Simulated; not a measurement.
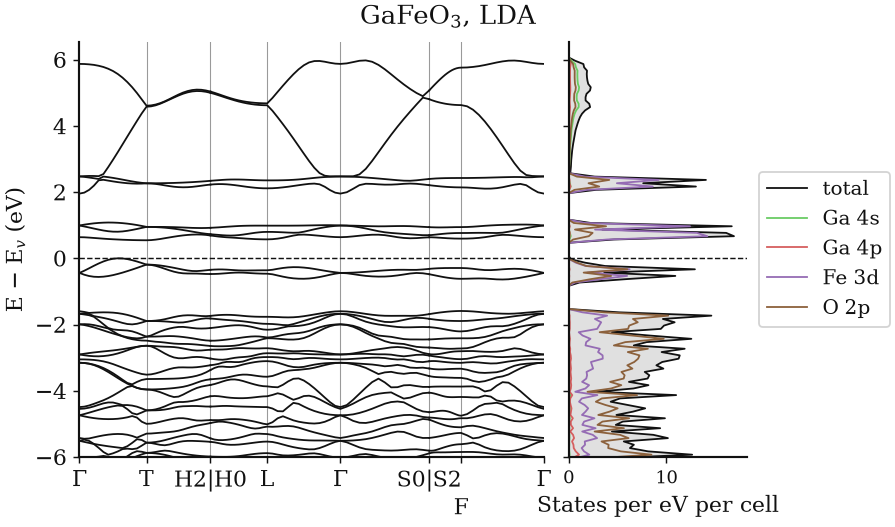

Write a caption that states what the plot shows.

Band structure and density of states of GaFeO3, space group R3c (No. 161), 10 atoms in the cell. DFT LDA, scalar-relativistic, plane waves, PAW, spin-polarised, 6×6×6 k mesh, 420 eV cutoff, Gaussian smearing of 0.02 eV. Energies are counted from the top of the valence band. The partial curves are projected on Löwdin-orthogonalised atomic shells.

A semiconductor. The gap along this path is 0.55 eV, from the valence-band top between Γ and T to the conduction-band bottom at T; the smallest direct gap, between Γ and T, is only slightly larger at 0.56 eV. The top valence band spans 0.4 eV and the lowest conduction band 0.2 eV. The direct gaps are 1.08 eV at Γ, 0.74 eV at T and 0.89 eV at F. By projected weight, the top eV of the valence band is Fe 3d (50 %) and O 2p (45 %); the bottom eV of the conduction band is Fe 3d (80 %) and O 2p (15 %).

Gaps of Fe, Co and Ni magnets come out somewhat low on these PAW datasets. The structure is an invented one, so it need not be a known or stable phase. The cell is at −15 GPa in this functional.

Cost: the LDA single point behind this (10 atoms in its input) took 3.4 min of wall time on 4 threads of Intel Xeon at 2.5 GHz (Skylake/Cascade Lake), with a peak memory of 1.2 GiB. Command: `dft run input.yaml --threads 4 --pin off --max-ram 8192MiB --backend cpu --events-out ev --progress --plain --runs-dir out`. The host was shared, so the time is rough. The program was a development build.
